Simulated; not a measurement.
Geometry relaxation of InGa7As8 (part 2 of 2)

Continued. System: InGa7As8 (F-43m, 16 atoms in the cell). Method: DFT PBEsol, scalar-relativistic, plane waves, PAW, no spin polarisation; cutoff 420 eV, 6×6×6 k-mesh, Gaussian smearing of 0.01 eV. The structure was built on a prototype by a generator; it need not be a known phase.

Geometry of the input (Å; fractional positions):
```
-5.7174  5.7174  0.0000
-5.7174  0.0000  5.7174
0.0000  5.7174  5.7174
In 0.0000  0.0000  0.0000
Ga 0.4996  0.0004  0.0004
Ga 0.0004  0.4996  0.0004
Ga 0.0004  0.0004  0.4996
Ga 0.4996  0.4996  0.0004
Ga 0.4996  0.0004  0.4996
Ga 0.0004  0.4996  0.4996
Ga 0.5000  0.5000  0.5000
As 0.8698  0.8698  0.3905
As 0.3750  0.8749  0.3750
As 0.8749  0.3750  0.3750
As 0.8698  0.8698  0.8698
As 0.3750  0.3750  0.3750
As 0.3905  0.8698  0.8698
As 0.8698  0.3905  0.8698
As 0.3750  0.3750  0.8749
```

Output, continued:
```
  k-point 0: bands = ["-27.2921", "-27.2917", "-27.2917", "-27.2915", "-27.2915", "-27.2915", "-27.2908", "-27.2908", "-27.2908", "-27.2905", "-27.2905", "-27.2905", "-27.2830", "-27.2830", "-27.2830", "-27.2828", "-27.2828", "-27.2824", "-27.2824", "-27.2824", "-27.1324", "-27.1324", "-27.1322", "-27.1322", "-27.1322", "-27.1315", "-27.1315", "-27.1315", "-27.1267", "-27.1256", "-27.1256", "-27.1256", "-27.1192", "-27.1192", "-27.1192", "-27.1191", "-27.1191", "-27.1182", "-27.1182", "-27.1182", "-6.9528", "-6.9528", "-6.9528", "-6.9225", "-6.9188", "-6.9188", "-6.9188", "-6.8519", "-6.8519", "-6.8519", "-6.8343", "-6.8343", "-6.8331", "-6.8331", "-6.8331", "-6.8259", "-6.8259", "-6.8259", "-6.8075", "-6.8075", "-6.8034", "-6.8034", "-6.8034", "-6.7965", "-6.7869", "-6.7869", "-6.7747", "-6.7747", "-6.7747", "-6.7722", "-6.7722", "-6.7722", "-6.7673", "-6.7655", "-6.7655", "-6.3422", "-6.3422", "-6.3422", "-6.1906", "-6.1906", "-4.6653", "-2.9507", "-2.9507", "-2.9507", "-2.9396", "-2.2339", "-2.2339", "-2.2339", "1.1332", "1.1332", "1.2562", "1.3714", "1.3714", "1.3714", "1.7672", "5.2740", "5.2740", "5.2740", "5.3309", "5.3309", "5.3309", "6.6807", "6.6807", "6.7723", "6.7723", "6.7723", "6.9507", "6.9507", "6.9507", "7.9462", "7.9462", "7.9462", "8.1234", "8.7514", "8.7514", "8.7514", "9.0178", "9.3314", "9.3314", "9.3314", "9.5693", "9.6161", "9.6161", "11.6460", "11.6460", "11.6460", "12.4110", "12.4110", "12.4110", "12.6054", "12.6054", "12.6054", "12.6554", "12.6554", "15.2616"]
  k-point 1: bands = ["-27.2920", "-27.2916", "-27.2916", "-27.2914", "-27.2914", "-27.2914", "-27.2909", "-27.2908", "-27.2908", "-27.2906", "-27.2906", "-27.2905", "-27.2830", "-27.2830", "-27.2830", "-27.2828", "-27.2828", "-27.2824", "-27.2824", "-27.2824", "-27.1324", "-27.1324", "-27.1322", "-27.1322", "-27.1322", "-27.1315", "-27.1315", "-27.1315", "-27.1266", "-27.1257", "-27.1256", "-27.1256", "-27.1192", "-27.1192", "-27.1192", "-27.1191", "-27.1191", "-27.1182", "-27.1182", "-27.1182", "-6.9504", "-6.9503", "-6.9503", "-6.9231", "-6.9193", "-6.9193", "-6.9151", "-6.8553", "-6.8509", "-6.8509", "-6.8335", "-6.8335", "-6.8325", "-6.8325", "-6.8311", "-6.8282", "-6.8262", "-6.8262", "-6.8087", "-6.8087", "-6.8049", "-6.8041", "-6.8041", "-6.7948", "-6.7867", "-6.7867", "-6.7760", "-6.7760", "-6.7745", "-6.7738", "-6.7719", "-6.7719", "-6.7682", "-6.7661", "-6.7661", "-6.3446", "-6.3425", "-6.3425", "-6.1907", "-6.1907", "-4.5849", "-3.1334", "-2.9201", "-2.9201", "-2.9074", "-2.3059", "-2.3059", "-2.2996", "1.2604", "1.2604", "1.3623", "1.4412", "1.4412", "1.6326", "1.9400", "5.0594", "5.0594", "5.0834", "5.3487", "5.3948", "5.3948", "6.1565", "6.1565", "6.2989", "6.6294", "6.6542", "6.6542", "6.7527", "6.9235", "6.9235", "7.8467", "7.8467", "8.8124", "9.0532", "9.3337", "9.3337", "9.4182", "9.5219", "9.5219", "9.6473", "10.0241", "10.0363", "10.0363", "11.7547", "11.8098", "11.8098", "12.2492", "12.2492", "12.3888", "12.5960", "12.5960", "12.7124", "12.9209", "12.9209", "15.3783"]
  k-point 2: bands = ["-27.2919", "-27.2916", "-27.2916", "-27.2914", "-27.2913", "-27.2913", "-27.2910", "-27.2909", "-27.2909", "-27.2907", "-27.2907", "-27.2905", "-27.2830", "-27.2829", "-27.2829", "-27.2828", "-27.2828", "-27.2825", "-27.2825", "-27.2824", "-27.1324", "-27.1324", "-27.1322", "-27.1321", "-27.1321", "-27.1316", "-27.1316", "-27.1315", "-27.1265", "-27.1258", "-27.1256", "-27.1256", "-27.1192", "-27.1191", "-27.1191", "-27.1190", "-27.1190", "-27.1184", "-27.1184", "-27.1182", "-6.9449", "-6.9445", "-6.9445", "-6.9243", "-6.9212", "-6.9212", "-6.9065", "-6.8640", "-6.8490", "-6.8490", "-6.8334", "-6.8334", "-6.8325", "-6.8290", "-6.8290", "-6.8266", "-6.8266", "-6.8259", "-6.8138", "-6.8138", "-6.8091", "-6.8044", "-6.8044", "-6.7904", "-6.7857", "-6.7857", "-6.7793", "-6.7793", "-6.7782", "-6.7736", "-6.7712", "-6.7712", "-6.7701", "-6.7675", "-6.7675", "-6.3492", "-6.3430", "-6.3430", "-6.1910", "-6.1910", "-4.3513", "-3.5438", "-2.8299", "-2.8299", "-2.8176", "-2.4734", "-2.4734", "-2.4547", "1.5220", "1.5220", "1.5685", "1.6098", "1.6098", "2.0128", "2.6703", "4.7084", "4.7106", "4.7106", "5.1530", "5.2886", "5.2886", "5.5556", "5.5650", "5.6115", "5.6115", "6.2871", "6.3488", "6.3488", "7.0375", "7.0375", "7.5984", "7.5984", "8.9739", "9.3681", "9.7070", "9.7070", "9.7290", "10.1600", "10.1600", "10.3015", "11.1309", "11.1759", "11.1759", "12.1561", "12.1561", "12.2483", "12.2483", "12.3031", "12.5649", "12.6227", "12.6227", "13.5242", "13.7172", "13.7172", "14.7105"]
  k-point 15: bands = ["-27.2917", "-27.2916", "-27.2914", "-27.2914", "-27.2912", "-27.2912", "-27.2910", "-27.2910", "-27.2909", "-27.2908", "-27.2907", "-27.2907", "-27.2829", "-27.2829", "-27.2828", "-27.2828", "-27.2826", "-27.2826", "-27.2825", "-27.2825", "-27.1324", "-27.1323", "-27.1322", "-27.1321", "-27.1321", "-27.1317", "-27.1316", "-27.1316", "-27.1263", "-27.1259", "-27.1256", "-27.1256", "-27.1192", "-27.1191", "-27.1190", "-27.1190", "-27.1189", "-27.1185", "-27.1184", "-27.1184", "-6.9411", "-6.9399", "-6.9317", "-6.9255", "-6.9180", "-6.9141", "-6.9056", "-6.8852", "-6.8440", "-6.8416", "-6.8332", "-6.8330", "-6.8306", "-6.8302", "-6.8269", "-6.8266", "-6.8259", "-6.8245", "-6.8214", "-6.8195", "-6.8152", "-6.8047", "-6.8017", "-6.7877", "-6.7841", "-6.7836", "-6.7797", "-6.7789", "-6.7789", "-6.7764", "-6.7750", "-6.7744", "-6.7736", "-6.7697", "-6.7668", "-6.3520", "-6.3449", "-6.3443", "-6.1915", "-6.1912", "-3.7102", "-3.6477", "-3.4632", "-3.3744", "-2.6820", "-2.6294", "-2.3154", "-2.3041", "1.4205", "1.5817", "1.7812", "1.9898", "2.9377", "3.0123", "3.5659", "3.6393", "4.1871", "4.2276", "4.2847", "4.3235", "5.1712", "5.2056", "5.2733", "5.3055", "5.8934", "5.9099", "6.0489", "6.1476", "6.4882", "6.5077", "6.8421", "6.8725", "10.3677", "10.3844", "10.7126", "10.7549", "10.9428", "10.9481", "11.1774", "11.3142", "11.5679", "11.5967", "11.8369", "11.9939", "12.8285", "12.8556", "12.9754", "13.0376", "13.0855", "13.1205", "13.1764", "13.2964", "13.3521", "13.3907", "13.5814"]
--- Relaxed structure (3 steps of the walk, 3 accepted, 1 SCFs on fresh bases) ---
  F+E_penalty+E_count = -70236.64652799 eV   max|allowed force component| = 5.607e-4 eV/Å   (the final SCF, on the basis selected at the relaxed cell)
  cell:  # Å, volume = 373.3215 Å³
    - [-5.715018879659621, 5.715018879659621, -5.8915239130355264e-34]
    - [-5.715018879659621, -5.095372032895589e-34, 5.715018879659621]
    - [-1.2738430082238975e-34, 5.715018879659621, 5.715018879659621]
  atoms:
    - { symbol: In, position: [-2.4889159437279736e-20, 3.911153625858396e-20, -1.0666782615977956e-20] }
    - { symbol: Ga, position: [0.4999016179299344, 9.83820700655782e-5, 9.83820700655782e-5] }
    - { symbol: Ga, position: [9.838207006557242e-5, 0.4999016179299344, 9.838207006557242e-5] }
    - { symbol: Ga, position: [9.838207006557242e-5, 9.838207006557242e-5, 0.4999016179299344] }
    - { symbol: Ga, position: [0.4999016179299345, 0.49990161792993454, 9.83820700654614e-5] }
    - { symbol: Ga, position: [0.4999016179299345, 9.83820700654614e-5, 0.49990161792993454] }
    - { symbol: Ga, position: [9.83820700654614e-5, 0.49990161792993454, 0.49990161792993454] }
    - { symbol: Ga, position: [0.5, 0.5, 0.5] }
    - { symbol: As, position: [0.8701338846737416, 0.8701338846737415, 0.3895983459787752] }
    - { symbol: As, position: [0.3750059006365909, 0.8749822980902273, 0.37500590063659084] }
    - { symbol: As, position: [0.8749822980902273, 0.37500590063659084, 0.37500590063659084] }
    - { symbol: As, position: [0.8701338846737415, 0.8701338846737415, 0.8701338846737415] }
    - { symbol: As, position: [0.37500590063659084, 0.37500590063659084, 0.37500590063659084] }
    - { symbol: As, position: [0.3895983459787752, 0.8701338846737415, 0.8701338846737415] }
    - { symbol: As, position: [0.8701338846737416, 0.3895983459787752, 0.8701338846737415] }
    - { symbol: As, position: [0.3750059006365909, 0.37500590063659084, 0.8749822980902273] }
```

Trajectory as extended XYZ (Å, eV, eV/Å), 4 frames, from step=1 to step=4:
```
16
Lattice="-5.7174 5.7174 0.0000 -5.7174 0.0000 5.7174 0.0000 5.7174 5.7174" Properties=species:S:1:pos:R:3:forces:R:3 step=1 energy=-70236.64521 pressure_GPa=-0.10
In    0.0000    0.0000    0.0000    0.0000   0.0000   0.0000
Ga   -2.8587    2.8587    0.0045    0.0000   0.0000  -0.0329
Ga   -2.8587    0.0045    2.8587    0.0000  -0.0329   0.0000
Ga   -0.0045    2.8587    2.8587    0.0329   0.0000   0.0000
Ga   -5.7129    2.8587    2.8587   -0.0329   0.0000   0.0000
Ga   -2.8587    5.7129    2.8587    0.0000   0.0329   0.0000
Ga   -2.8587    2.8587    5.7129    0.0000   0.0000   0.0329
Ga   -5.7174    5.7174    5.7174    0.0000   0.0000   0.0000
As   -9.9464    7.2058    7.2058   -0.0428  -0.0428  -0.0428
As   -7.1465    4.2883    7.1465    0.0001   0.0001  -0.0001
As   -7.1465    7.1465    4.2883    0.0001  -0.0001   0.0001
As   -9.9464    9.9464    9.9464   -0.0428   0.0428   0.0428
As   -4.2883    4.2883    4.2883   -0.0001   0.0001   0.0001
As   -7.2058    7.2058    9.9464    0.0428  -0.0428   0.0428
As   -7.2058    9.9464    7.2058    0.0428   0.0428  -0.0428
As   -4.2883    7.1465    7.1465   -0.0001  -0.0001  -0.0001
16
Lattice="-5.7140 5.7140 0.0000 -5.7140 0.0000 5.7140 0.0000 5.7140 5.7140" Properties=species:S:1:pos:R:3:forces:R:3 step=2 energy=-70236.64601 pressure_GPa=0.04
In    0.0000    0.0000    0.0000    0.0000   0.0000   0.0000
Ga   -2.8570    2.8570    0.0003    0.0000   0.0000   0.0042
Ga   -2.8570    0.0003    2.8570    0.0000   0.0042   0.0000
Ga   -0.0003    2.8570    2.8570   -0.0042   0.0000   0.0000
Ga   -5.7138    2.8570    2.8570    0.0042   0.0000   0.0000
Ga   -2.8570    5.7138    2.8570    0.0000  -0.0042   0.0000
Ga   -2.8570    2.8570    5.7138    0.0000   0.0000  -0.0042
Ga   -5.7140    5.7140    5.7140    0.0000   0.0000   0.0000
As   -9.9468    7.1953    7.1953    0.0375   0.0375   0.0375
As   -7.1429    4.2852    7.1429    0.0037   0.0037  -0.0037
As   -7.1429    7.1429    4.2852    0.0037  -0.0037   0.0037
As   -9.9468    9.9468    9.9468    0.0375  -0.0375  -0.0375
As   -4.2852    4.2852    4.2852   -0.0037   0.0037   0.0037
As   -7.1953    7.1953    9.9468   -0.0375   0.0375  -0.0375
As   -7.1953    9.9468    7.1953   -0.0375  -0.0375   0.0375
As   -4.2852    7.1429    7.1429   -0.0037  -0.0037  -0.0037
16
Lattice="-5.7150 5.7150 0.0000 -5.7150 0.0000 5.7150 0.0000 5.7150 5.7150" Properties=species:S:1:pos:R:3:forces:R:3 step=3 energy=-70236.64666 pressure_GPa=0.00
In    0.0000    0.0000    0.0000    0.0000   0.0000   0.0000
Ga   -2.8575    2.8575    0.0011    0.0000   0.0000   0.0005
Ga   -2.8575    0.0011    2.8575    0.0000   0.0005   0.0000
Ga   -0.0011    2.8575    2.8575   -0.0005   0.0000   0.0000
Ga   -5.7139    2.8575    2.8575    0.0005   0.0000   0.0000
Ga   -2.8575    5.7139    2.8575    0.0000  -0.0005   0.0000
Ga   -2.8575    2.8575    5.7139    0.0000   0.0000  -0.0005
Ga   -5.7150    5.7150    5.7150    0.0000   0.0000   0.0000
As   -9.9457    7.1994    7.1994   -0.0006  -0.0006  -0.0006
As   -7.1437    4.2863    7.1437   -0.0001  -0.0001   0.0001
As   -7.1437    7.1437    4.2863   -0.0001   0.0001  -0.0001
As   -9.9457    9.9457    9.9457   -0.0006   0.0006   0.0006
As   -4.2863    4.2863    4.2863    0.0001  -0.0001  -0.0001
As   -7.1994    7.1994    9.9457    0.0006  -0.0006   0.0006
As   -7.1994    9.9457    7.1994    0.0006   0.0006  -0.0006
As   -4.2863    7.1437    7.1437    0.0001   0.0001   0.0001
16
Lattice="-5.7150 5.7150 0.0000 -5.7150 0.0000 5.7150 0.0000 5.7150 5.7150" Properties=species:S:1:pos:R:3:forces:R:3 step=4 energy=-70236.64653 pressure_GPa=0.00
In    0.0000    0.0000    0.0000    0.0000   0.0000   0.0000
Ga   -2.8575    2.8575    0.0011    0.0000   0.0000   0.0005
Ga   -2.8575    0.0011    2.8575    0.0000   0.0005   0.0000
Ga   -0.0011    2.8575    2.8575   -0.0005   0.0000   0.0000
Ga   -5.7139    2.8575    2.8575    0.0005   0.0000   0.0000
Ga   -2.8575    5.7139    2.8575    0.0000  -0.0005   0.0000
Ga   -2.8575    2.8575    5.7139    0.0000   0.0000  -0.0005
Ga   -5.7150    5.7150    5.7150    0.0000   0.0000   0.0000
As   -9.9457    7.1994    7.1994   -0.0006  -0.0006  -0.0006
As   -7.1437    4.2863    7.1437   -0.0001  -0.0001   0.0001
As   -7.1437    7.1437    4.2863   -0.0001   0.0001  -0.0001
As   -9.9457    9.9457    9.9457   -0.0006   0.0006   0.0006
As   -4.2863    4.2863    4.2863    0.0001  -0.0001  -0.0001
As   -7.1994    7.1994    9.9457    0.0006  -0.0006   0.0006
As   -7.1994    9.9457    7.1994    0.0006   0.0006  -0.0006
As   -4.2863    7.1437    7.1437    0.0001   0.0001   0.0001
```

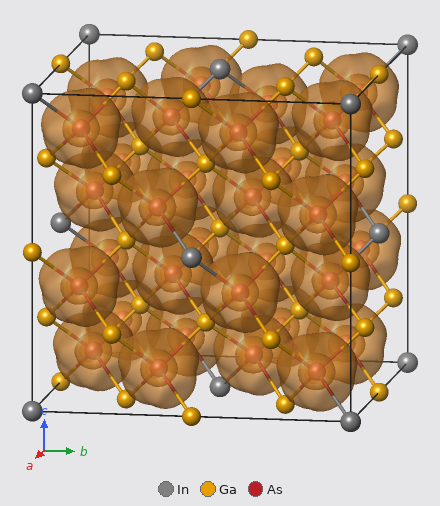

Fig. 1: Isosurface of the ELF at 0.55 (orange), seen slightly off an axis. Only the valence region is drawn (cores and ρ < 0.01 e/Å³ removed). Sticks mark near contacts. The outline is the cell set on symmetry axes. Values along some short contacts: Ga–As (2.44 Å): the ELF peaks at about 0.75 between the atoms, as expected for localised, shared-pair bonding. In–As (2.57 Å): the ELF peaks at about 0.75 between the atoms, which marks a shared electron pair. The fields are those of the smooth PAW valence density.

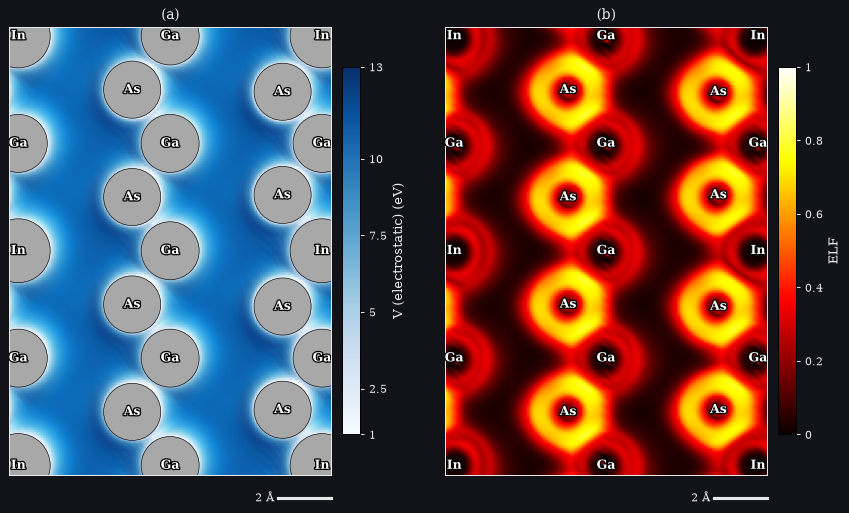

Fig. 2: (a) electrostatic potential (local pseudopotential plus Hartree) felt by an electron; (b) electron localisation function on the (101) plane of the conventional cell. Grey discs, where drawn, cover atomic cores. The plane passes through In, Ga and As nuclei. Ga–As (2.44 Å): the ELF peaks at about 0.75 between the atoms (localised, shared-pair bonding). In–As (2.57 Å): the ELF peaks at about 0.75 between the atoms, which marks a shared electron pair. Outside the cores the potential energy rises away from the atoms and is highest about 2.4 Å from the nearest atoms; outside the discs it spans about 11 eV, and its zero is arbitrary.

Results in brief:

- outcome: converged
- space group (tolerance 0.01 Å): F-43m (216)
- electrons treated: 224
- free energy: −70236.6465 eV
- Fermi energy: 8.035 eV
- gap on the k-point mesh: 0.18 eV
- pressure: 0.00 GPa
- final volume: 373.32 Å³
- largest force (length of the vector) at the end: 0.001 eV/Å
- final cell: a = 8.082 Å, b = 8.082 Å, c = 8.082 Å, α = 60.00°, β = 60.00°, γ = 60.00°
- wall time: 3.4 min (CPU time 13 min)
- peak memory: 1.7 GiB

Hardware: 4 threads of AMD EPYC (Zen 3). The host was shared, and the program was a development build.
